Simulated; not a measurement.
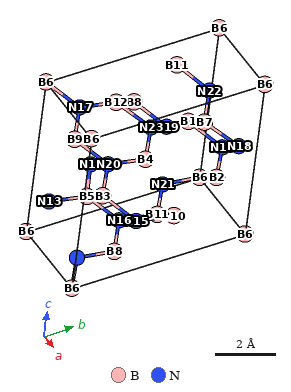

A crystal of B$_{12}$N$_{11}$ (a generated structure, set up in P1) (coarse preliminary run), before the relaxation. A ball-and-stick model of the cell of the calculation, seen slightly off an axis.

Case: 1 of 12 N atoms taken out at random.

Computed with an electronic-structure code, DFT PBE+D3(BJ), scalar-relativistic, plane waves, PAW.

Input
```yaml
crystal:
  lattice:
    - [-3.759170194, 3.6172632057, -3.294871001]
    - [3.759170194, 3.6172632057, -3.294871001]
    - [0.0, -1.4469052822, -6.589742002]
  atoms:
    - { symbol: B, position: [0.1680515648, 0.8328148084, 0.5029099855] }
    - { symbol: B, position: [0.5807373256, 0.9149037291, 0.254953958] }
    - { symbol: B, position: [0.8349623181, 0.1624587909, 0.5015475931] }
    - { symbol: B, position: [0.5027949528, 0.4976336384, 0.4976709247] }
    - { symbol: B, position: [0.2580656781, 0.252773469, 0.2454466285] }
    - { symbol: B, position: [0.9971752412, 0.9985515078, 0.0041489439] }
    - { symbol: B, position: [0.7533451994, 0.7429198164, 0.7519399447] }
    - { symbol: B, position: [0.666824743, 0.330629801, 0.0045041482] }
    - { symbol: B, position: [0.416143357, 0.0829208418, 0.7487018298] }
    - { symbol: B, position: [0.9189183245, 0.5805258367, 0.2489133605] }
    - { symbol: B, position: [0.3273580956, 0.6681662104, 0.0009978244] }
    - { symbol: B, position: [0.0840897835, 0.4095289091, 0.7521132257] }
    - { symbol: "N", position: [0.3350111102, 0.0035885809, 0.3308975087] }
    - { symbol: "N", position: [0.7481733741, 0.085045018, 0.0819545045] }
    - { symbol: "N", position: [0.0008032836, 0.3313606735, 0.3338855918] }
    - { symbol: "N", position: [0.4147918334, 0.4150946264, 0.0862373101] }
    - { symbol: "N", position: [0.1609216719, 0.1695440744, 0.8339456699] }
    - { symbol: "N", position: [0.9165898054, 0.9162837474, 0.5904992211] }
    - { symbol: "N", position: [0.8261086798, 0.4956214847, 0.8386618135] }
    - { symbol: "N", position: [0.5810569405, 0.2509311517, 0.5833748238] }
    - { symbol: "N", position: [0.0871057094, 0.7527176599, 0.079965328] }
    - { symbol: "N", position: [0.5009996446, 0.8287799491, 0.8362788013] }
    - { symbol: "N", position: [0.2524953461, 0.5853022121, 0.5846053127] }
  symmetry: { detect: false }
basis:
  ecutwfc: 420
kpoints:
  mp_grid: { grid: [3, 3, 2], shift: [0.0, 0.0, 0.5] }
hamiltonian:
  xc: pbe
  dispersion: d3bj
scf:
  occupations: { method: gaussian, width: 0.1 }
  lower_state_search: "off"
output:
  forces: true
  stress: true
  eigenvalues: true
relax:
  adjacent_minimum: "off"
  f_tol: 0.04
  max_steps: 50
  cell: { stress_tol: 0.3 }
```

Run as
```bash
dft run input.yaml --threads 4 --pin off --max-ram 9216MiB --backend cpu --events-out ev --progress --plain --runs-dir out
```

Q: What does the optimiser find from here?

A: The energy falls by 0.847 eV per cell of the calculation in 4 accepted moves (5 points after the start). Largest force component: 2.8 eV/Å at the start, 0.01 eV/Å at the end. The pressure goes from −2.90 to −0.13 GPa. The SCF was repeated once at an unchanged geometry on a basis and grid sized afresh for the cell, which shifted the energy by 16.3 meV per cell of the calculation at most. B4 moves most relative to the cell: 0.12 Å along [2 3 −2]. By element the largest moves are B 0.12 Å, N 0.09 Å. Cell: a 6.170 → 6.121 Å (−0.8 %), b 6.170 → 6.120 Å (−0.8 %), c 6.747 → 6.713 Å (−0.5 %), α 66.7° → 66.4°, β 66.7° → 66.4°, γ 75.1° → 75.0°. Volume −2.5 %. Near-neighbour distances that change, for instance: B11–N21 1.396 → 1.459 Å, B12–N19 1.494 → 1.445 Å, B9–N17 1.480 → 1.431 Å, B12–N17 1.386 → 1.431 Å. Bond angles that change, for instance: N14–B6–N21 122.8° → 114.8°, B6–N21–B11 122.9° → 116.8°, N15–B10–N21 120.9° → 115.5°. The space group (tolerance 0.01 Å) goes from P1 (No. 1) to Cm (No. 8).

The structure at the end:

```
CELL_PARAMETERS angstrom
-3.72436 3.57755 -3.28567
3.72344 3.57761 -3.28456
-0.00099 -1.42204 -6.56036
ATOMIC_POSITIONS crystal
B 0.16480 0.83262 0.50243
B 0.58729 0.89826 0.25940
B 0.83372 0.16374 0.50252
B 0.51547 0.51436 0.48610
B 0.24960 0.24856 0.25245
B 0.00131 0.00025 0.00191
B 0.74628 0.74523 0.74836
B 0.66673 0.32686 0.00275
B 0.41867 0.08773 0.74698
B 0.89914 0.58611 0.25900
B 0.32786 0.66567 0.00268
B 0.08877 0.41759 0.74684
N 0.33711 0.99384 0.33748
N 0.74945 0.07231 0.09174
N 0.99490 0.33601 0.33740
N 0.41579 0.41474 0.08390
N 0.16858 0.16752 0.83434
N 0.91499 0.91390 0.58544
N 0.83512 0.49503 0.83263
N 0.58740 0.25913 0.57790
N 0.07325 0.74832 0.09152
N 0.49609 0.83407 0.83276
N 0.26021 0.58625 0.57762
```

The end point in the same view:

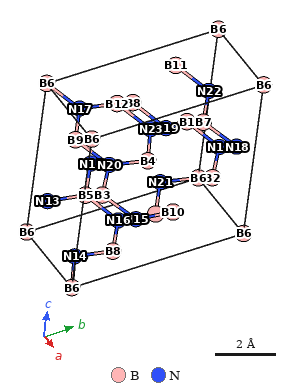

Limits of the set-up: the k-point mesh may be coarse for a cell with partly filled bands.

The PBE+D3(BJ) cell relaxation behind this (23 atoms in its input) needed 18 s of wall time on 4 threads of Intel Xeon Platinum 8488C (Sapphire Rapids), with a peak memory of 0.67 GiB. The host was shared, so the time is rough. The program was a development build.
